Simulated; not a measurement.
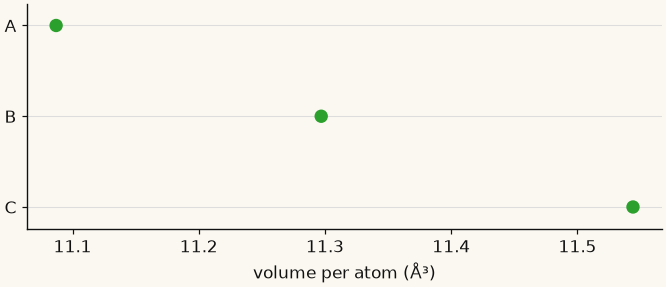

Plotted: volume per atom by functional for ZrO₂. The labels are replaced by letters. In alphabetical order the cases are: PBE; PBEsol; r2SCAN.

Computed with an electronic-structure code: relaxed lattice of one prototype by several density functionals, zero stress, symmetry kept, spin-unpolarised plane waves.

```tsv
setting	value
prototype	tetragonal host
atoms in cell	6
periodic directions	3
```

Which letter stands for which functional?

Answer. A: PBEsol (11.1 Å³); B: r2SCAN (11.3 Å³); C: PBE (11.5 Å³).

Time and hardware: 3 timed runs behind this (inputs of 6 atoms) took 9.4 to 16 s of wall time each, on 2 threads of AMD EPYC 7R13 (Zen 3). The machines were shared with other jobs. The program was a development build.
